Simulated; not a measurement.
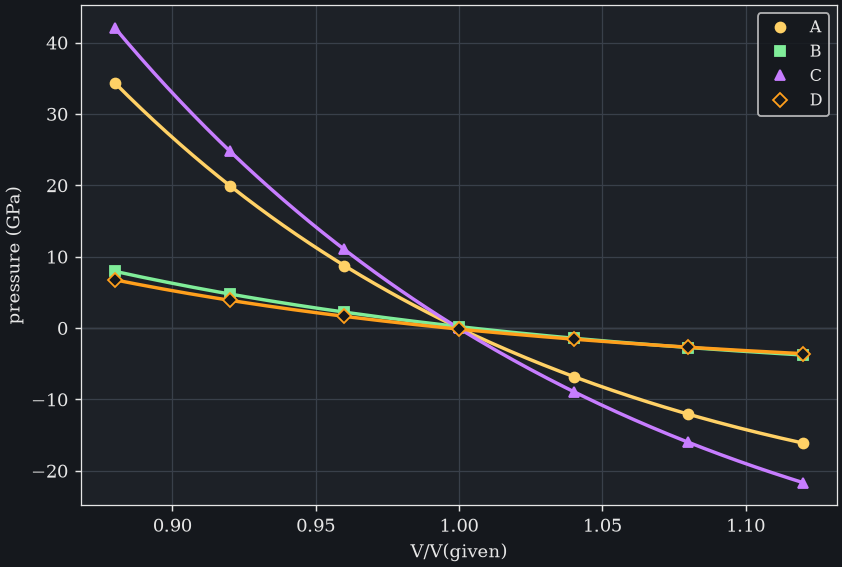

The figure shows the pressure against V/V(given), with one curve for each element, for Bi, Mn, Rh and Sb (all in space group Im-3m (No. 229)). The labels are replaced by letters.

Computed with an electronic-structure code: plane-wave DFT, scalar-relativistic PAW made under PBE with cores redone for the functional, no dispersion; the given relaxed cell is scaled uniformly, energy at zero smearing counts from the unscaled cell, pressure at the given Fermi-Dirac smearing is positive in compression. Level: BLYP, no spin polarisation.

| setting | value |
| --- | --- |
| wave cutoff | 420 eV |
| smearing width | 0.1 eV |

**Which letter stands for which compound?**

A: Rh; B: Sb; C: Mn; D: Bi.

Limits of the calculation: held non-magnetic: a magnetic state may lie lower (Mn).

Time and hardware: 28 timed runs behind this (BLYP equation of state) needed 0.82 to 1.6 s of wall time each (median 1.1 s), on 2 threads of Arm Neoverse V1 (where recorded). Some hosts were shared, so the times are rough. The program was a development build.
